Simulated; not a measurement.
LaN: Wannier-function calculation

System: LaN (2 atoms in the cell).
Method: maximally localised Wannier functions of PBE bands, plane waves, PAW, no spin polarisation.

The structure was built on a prototype by a generator. The geometry comes from this level: r2SCAN. It belongs to a series of runs on one base structure; here: anion s p. Figures and captions count atoms from 1; the log counts them from 0 in places.

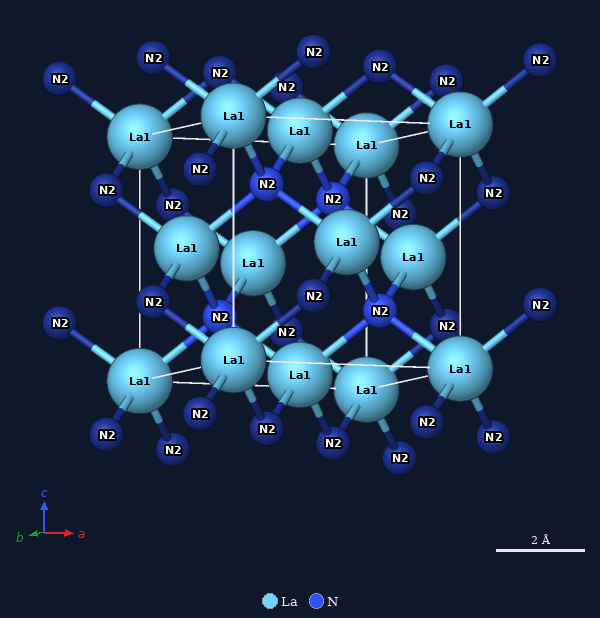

**Figure 1.** The structure (ball-and-stick view of the cell 4 times as large as that of the calculation, set on its symmetry axes, seen at an oblique angle; neighbours outside the cell are drawn fainter; atoms are numbered from 1 in the order of the input). An atom can appear more than once, as a periodic image. Near neighbours in the periodic cell (some may lie outside the picture): La has 4 N at 2.43 Å; N has 4 La at 2.43 Å.

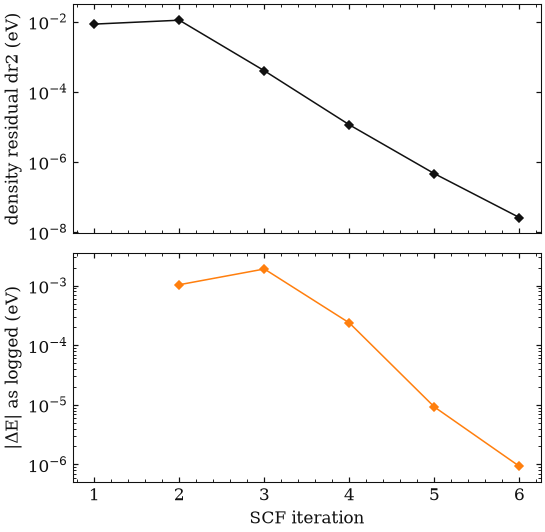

**Figure 2.** Convergence of the self-consistent field: density residual dr2 and size of the energy change against the SCF iteration. The residual falls almost steadily, with no more than small rises.

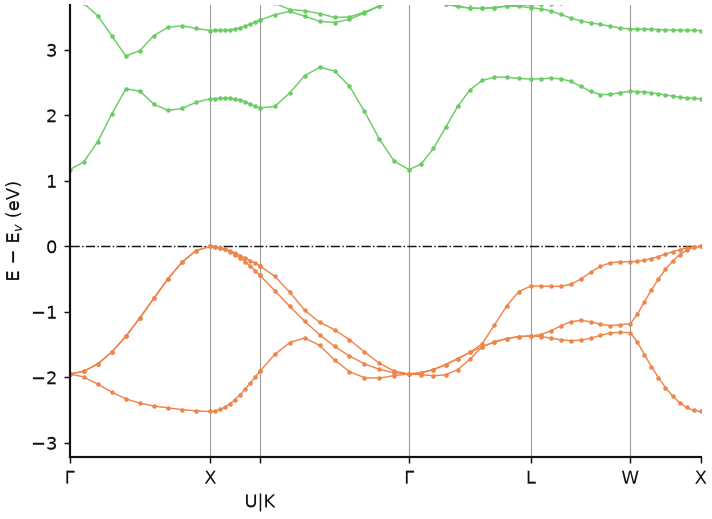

**Figure 3.** Band structure along Γ–X–U|K–Γ–L–W–X, with energies from the valence-band top. There is a gap of 1.17 eV on this path, indirect, from X to Γ.

The input and output of the run follow.

Input
```yaml
crystal:
  lattice:
    - [0.0, 2.8023844612, 2.8023844612]
    - [2.8023844612, 0.0, 2.8023844612]
    - [2.8023844612, 2.8023844612, 0.0]
  atoms:
    - { symbol: La, position: [0.0, 0.0, 0.0] }
    - { symbol: "N", position: [0.25, 0.25, 0.25] }
kpoints:
  mp_grid: { grid: [6, 6, 6] }
  band_path:
    path:
      - [[0.0, 0.0, 0.0], [-0.5, -0.5, -7.818377544147e-34], [-0.375, -0.375, 0.25]]
      - [[-0.375, -8.143921551472e-17, 0.375], [0.0, 0.0, 0.0], [9.332327562434e-18, 9.332327562434e-18, 0.5], [-0.5, -0.25, 0.25], [-0.5, -0.5, -7.818377544147e-34]]
    npoints: 10
hamiltonian:
  xc: pbe
scf:
  occupations: { method: fixed }
  n_extra_bands: 6
output:
  forces: false
  stress: false
  eigenvalues: true
  wannier:
    kmesh: [8, 8, 8]
    projections: [{ species: "N", l: s, shell: 2 }, { species: "N", l: p, shell: 2 }]
    minimise: true
    write_hr: true
    conv_tol: 1.0e-08
    max_iter: 3000
```

File wannier.win
```
! dft wannier90 interface
! projections by site (counted from 0) and shell: 1 2S, 1 2P
! states of the run's bands (counted from 1): 5-8
! their least projectability: 0.7639
num_bands = 4
num_wann  = 4
num_iter  = 2000
conv_tol = 1e-8
conv_window = 5
guiding_centres = true
write_hr = true

begin unit_cell_cart
Ang
                      0.0             2.8023844612             2.8023844612
             2.8023844612                      0.0             2.8023844612
             2.8023844612             2.8023844612                      0.0
end unit_cell_cart

begin atoms_frac
La                       0.0                      0.0                      0.0
N                       0.25                     0.25                     0.25
end atoms_frac

mp_grid = 8 8 8
```

Run as:
```bash
dft run input.yaml --threads 4 --pin off --max-ram 3686MiB --backend cpu --events-out ev --progress --plain --runs-dir out
```

Log
```
La: projections on atomic orbitals take those of the free atom [Kr 4d10] 4f0 5s2 5p6 5d1 6s2, of charge +0.00 (hamiltonian.pseudopotentials.projection_atoms); the dataset's partial waves leave at most 1.9e-5 of an orbital's norm unspanned inside its sphere
scf.n_extra_bands = 6 over 8 filled bands (N_el = 16.0): the run solves 14 bands
Engine: dft, aarch64-unknown-linux-gnu
Pseudopotentials: kind: paw
Pseudopotential: La, paw, valence charge 11, recommended cutoff 420 eV (normal), La.paw
Pseudopotential: N, paw, valence charge 5, recommended cutoff 420 eV (normal), N.paw
Functional definition: PBE
  parameter kappa = 0.804
  parameter beta = 0.06672455060314922
  exchange = pbe_x(kappa = kappa, mu = beta*pi^2/3)
  correlation = pbe_c(beta = beta)
Crystal: 2 atoms, lattice volume = 44.016 Å³
Basis set: ecut = 420 eV, 869 PW (Γ)
Bands: 14, of which v1, the nominal top of the filled ones, is band 8 counted from 1 (7 counted from 0)
Symmetry: 24 space group operations
Space group: F-43m (ITA 216), of the structure as read, at distance tolerance 3.5e-5 Å
k-points: 16 of 216 (time reversal used)
Non-local potential: La, projectors of the file, l = 0: 3, l = 1: 2, l = 2: 2, l = 3: 3
Non-local potential: N, projectors of the file, l = 0: 2, l = 1: 2, l = 2: 1
PAW form: soft (Blöchl's): semilocal exchange-correlation on the pseudo side does not see the compensation charge
PAW one-centre angular grid: La, 590 points (default); XC on 64 Gauss nodes
PAW one-centre angular grid: N, 110 points (default); XC on 64 Gauss nodes
Initial density: superposition of atomic densities (neutral atoms: chi_scale 0, normalization atom), corrected by the library's trained network
Initial wavefunctions: pseudopotential atomic-orbital guess
Functional: x = pbe(κ = 0.804, μ = 0.2195149727645171), c = pbe(β = 0.06672455060314922)
SCF iter   1: F=—  HF=-6636.564623 eV  |F-HF|=—  |Δ(HF+E_count)|=         —  Δρ=3.84e-3  dr2=8.52e-3  ethr=1.77e-3  ⟨swp⟩=3.9  Hψ=939  notcnv=0  defer=45
preconditioner: auto → none  [insulator: Δε(μ)=1.201 eV  Ē_g=12.085 eV  n_scr=14 (ndim 8)  ℏωp=20.9 eV  f_vac=0.000  ε∞_Penn≈4.0]
SCF iter   2: F=—  HF=-6636.565665 eV  |F-HF|=—  |Δ(HF+E_count)|=   1.04e-3  Δρ=4.72e-3  dr2=1.10e-2  ethr=5.32e-5  ⟨swp⟩=2.4  Hψ=485  notcnv=0  defer=60
SCF iter   3: F=—  HF=-6636.563759 eV  |F-HF|=—  |Δ(HF+E_count)|=   1.91e-3  Δρ=1.00e-3  dr2=3.97e-4  ethr=5.32e-5  ⟨swp⟩=2.0  Hψ=296  notcnv=0  defer=60
SCF iter   4: F=—  HF=-6636.563995 eV  |F-HF|=—  |Δ(HF+E_count)|=   2.37e-4  Δρ=1.68e-4  dr2=1.14e-5  ethr=2.48e-6  ⟨swp⟩=2.2  Hψ=320  notcnv=0  defer=58
SCF iter   5: F=—  HF=-6636.564005 eV  |F-HF|=—  |Δ(HF+E_count)|=   9.20e-6  Δρ=4.28e-5  dr2=4.61e-7  ethr=7.10e-8  ⟨swp⟩=2.8  Hψ=368  notcnv=0  defer=43
SCF iter   6: F=-6636.564006 eV  HF=-6636.564006 eV  |F-HF|=1.06e-8  |Δ(HF+E_count)|=   9.28e-7  Δρ=8.59e-6  dr2=2.58e-8  ethr=6.25e-10  ⟨swp⟩=8.0  Hψ=1102  notcnv=0
SCF 1 converged in 6 iterations: F = -6636.564006 eV  dr2 = 2.58e-8
  greatest PAW one-centre occupation: 0.972 electrons in one spin orbital (limit 2), on the La atom at site 0 (counted from 0), in its partial waves of l = 0
NSCF: frozen V_eff on 62 k-points
NSCF: frozen V_eff on 32 k-points
the Wannier pass solved 32 of the 512 points of its mesh, and has the states at the others by symmetry: states obtained by the crystal's operations at points that were solved too leave a residual of 2.80e-13 eV (read by the count's bands and the next), within 5.56e-6 eV
SCF converged after 6 iterations
Free energy (F): -6636.564006 eV
Harris-Foulkes:  -6636.564006 eV  (|F-HF|=1.06e-8)
Internal energy: -6636.564006 eV  (E = F + TS)
E sigma→0 (E₀):  -6636.564006 eV
Fermi energy:    9.236158 eV
--- Per-component energies (eV) ---
  E_band       = -31.177559
  E_kinetic    = 322.626465
  E_local      = -579.574258  (includes V_loc(G=0)·N_el)
  E_nonlocal   = 141.655176
  E_hartree    = 195.711070
  E_xc         = -200.296766
  E_vxc        = -224.992161  (∫ρ·V_xc dr)
  E_paw        = -5543.477774  (= ΣΔE_a)
  E_vpaw       = -82.311316  (= ΣTr[D̂ρ^β])
  E_aug_tail   = 0.000090  (compensation charges beyond the density's cutoff)
  E_ewald      = -973.208010
  E_smearing   = -0.000000  (= −TS)
  E_closure    = 0.000000  (closes the sum)
  Σ components = -6636.564006   (vs F -6636.564006, Δ=0.00e0)
--- Band table (eV; the first three rows and the last of 16) ---
  k-point 0: bands = ["-21.6371", "-4.9944", "-4.9944", "-4.9944", "-2.3553", "7.2893", "7.2893", "7.2893", "10.4087", "13.0057", "13.0057", "13.0057", "13.5764", "13.5764"]
  k-point 1: bands = ["-21.6025", "-5.5794", "-5.0384", "-5.0384", "-1.8888", "7.2948", "7.4610", "7.4610", "11.1654", "12.9242", "12.9242", "12.9479", "13.4871", "13.4871"]
  k-point 2: bands = ["-21.5319", "-6.4084", "-5.1241", "-5.1241", "-1.3674", "7.7552", "7.7552", "7.9364", "11.8123", "12.8772", "12.8772", "12.9735", "13.4390", "13.4390"]
  k-point 15: bands = ["-21.4489", "-6.7402", "-5.6258", "-5.4531", "-0.6856", "7.3434", "8.6296", "9.0603", "11.5764", "12.5491", "13.0790", "13.2059", "13.3728", "13.5190"]
Wannier search: line search 1 of at most 3000: gauge-dependent spread (as the search counts it) 1.6628847 Å², largest recent change 3.3e-2 Å² and fall left 4.0e-5 Å² against conv_tol 1.0e-8 Å², 0 stops escaped
```

Summary

```csv
quantity,value
outcome,converged
space group (tolerance 0.01 Å),F-43m (216)
electrons treated,16
free energy,−6636.5640 eV
total spread of the Wannier functions,9.609 Å²
Fermi energy,9.236 eV
gap on the k-point mesh,1.17 eV
hardware,"4 threads of Arm Neoverse V1, 24 GiB of memory available, shared host"
wall time,1.8 s (CPU time 5.7 s)
peak memory,0.34 GiB
```
